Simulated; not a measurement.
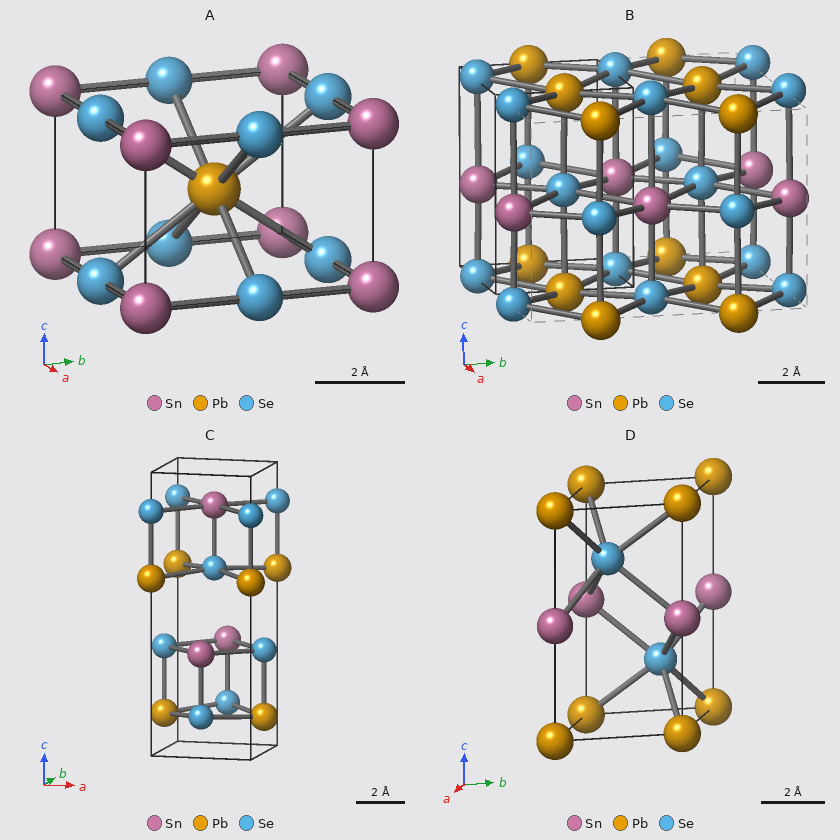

Four structures of SnPbSe$_{2}$, each relaxed to rest (conventional cells in solid outline, small ones repeated, each panel with its own scale). Method: DFT PBE, scalar-relativistic, plane waves, PAW, without spin polarisation.

> What are the structures shown?

A: 4 atoms a cell on a primitive tetragonal lattice, P4/mmm; B: 4 atoms a cell on a primitive monoclinic lattice, Pm; C: 8 atoms a cell on a base-centred orthorhombic lattice, Amm2; D: 4 atoms a cell on a primitive hexagonal lattice, P-3m1.

> Rank them by energy, lowest first.

B, then C (+27 meV/atom), D (+56 meV/atom) and A (+261 meV/atom), energies at zero smearing.

> Collect the results in a table.

| panel | structure | E − E(lowest) (meV/atom) | volume (Å³/atom) | gap (eV) |
| --- | --- | --- | --- | --- |
| B | Pm | 0 | 29.4 | 0.22 |
| C | Amm2 | 27 | 28.9 | 0.52 |
| D | P-3m1 | 56 | 29.4 | metal |
| A | P4/mmm | 261 | 28.8 | metal |

Some of these may be structure types tried for this composition rather than known phases, and the most stable form need not be among them. Gaps are taken on the k-mesh, the band path or extra points of each run.

Run times: 4 timed runs behind this (PBE cell relaxation; inputs of 4 atoms) took 64 s to 4.2 min of wall time each, on one thread of various Arm Neoverse and Intel Xeon processors. Launch command of the longest: `dft run input.yaml --threads 1 --pin off --max-ram 2560MiB --backend cpu --events-out ev --progress --plain --runs-dir out`. The hosts were shared, and the program was a development build.
